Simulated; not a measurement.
System: ThRu₂.

The calculation's input:

```
crystal:
  lattice:
    - [0.0, 3.8343794287, 3.8343794287]
    - [3.8343794287, 0.0, 3.8343794287]
    - [3.8343794287, 3.8343794287, 0.0]
  atoms:
    - { symbol: Th, position: [0.75, 0.75, 0.75] }
    - { symbol: Th, position: [0.5, 0.5, 0.5] }
    - { symbol: Ru, position: [0.125, 0.125, 0.125] }
    - { symbol: Ru, position: [0.625, 0.125, 0.125] }
    - { symbol: Ru, position: [0.125, 0.625, 0.125] }
    - { symbol: Ru, position: [0.125, 0.125, 0.625] }
basis:
  ecutwfc: 420
  ecutrho_ratio: 4
kpoints:
  mp_grid: { grid: [8, 8, 8] }
hamiltonian:
  xc: pbe
scf:
  occupations: { method: gaussian, width: 0.05 }
output:
  forces: true
  stress: true
  eigenvalues: true
  populations: true
  hubbard: { sites: [{ species: Th, l: f }] }
  dos: { projected: true, de: 0.02 }
  write_density: true
  write_potential: true
  elf: true
  volumetric_format: npy
magnetization:
  noncollinear: true
  spin_orbit: true
```

Command:

```sh
dft run input.yaml --threads 4 --pin off --max-ram 8192MiB --backend cpu --events-out ev --progress --plain --runs-dir out
```

Below, planes, directions and counts refer to the conventional cell (a = 7.67 Å, b = 7.67 Å, c = 7.67 Å, α = 90.00°, β = 90.00°, γ = 90.00°).

Space group Fd-3m; started from the MgCu2 prototype.

The calculation used DFT PBE, spin-orbit coupling, plane waves, PAW.

Question: What can the converged valence pseudo-density and electron localisation function tell about the bonding?

Answer: Ru–Ru (2.71 Å): ρ at the midpoint is about 0.37 e/Å³; the ELF is about 0.30 at the midpoint; no shared electron pair shows on this line.
Th–Ru (3.18 Å): ρ at the midpoint is about 0.23 e/Å³; the ELF is about 0.20 at the midpoint: no localised pair shows between them.
Th–Th (3.32 Å): ρ at the midpoint is about 0.17 e/Å³; the ELF is about 0.10 at the midpoint; no localised pair shows between them.

Question: Does the calculation make it a metal, or give it a gap?

Answer: It has no gap at the Fermi level in this calculation.

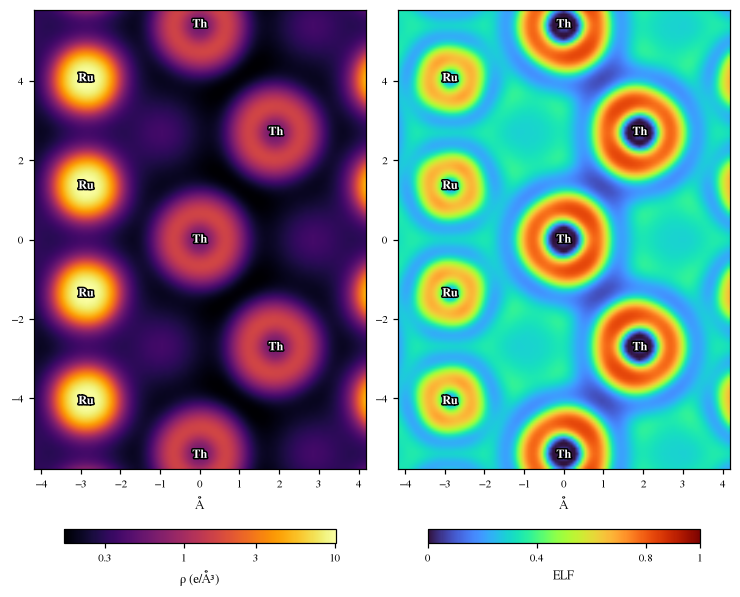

Computed valence pseudo-density and electron localisation function on the (011) plane of the conventional cell, in this order. 

The density is the valence pseudo-density of a PAW calculation; it isn't the true density close to the nuclei.

Timing: the PBE single point with spin-orbit coupling behind this (6 atoms in its input) needed 31 s of wall time on 4 threads of Arm Neoverse V2, with a peak memory of 1.4 GiB. The host was shared with other jobs. The program was a development build.
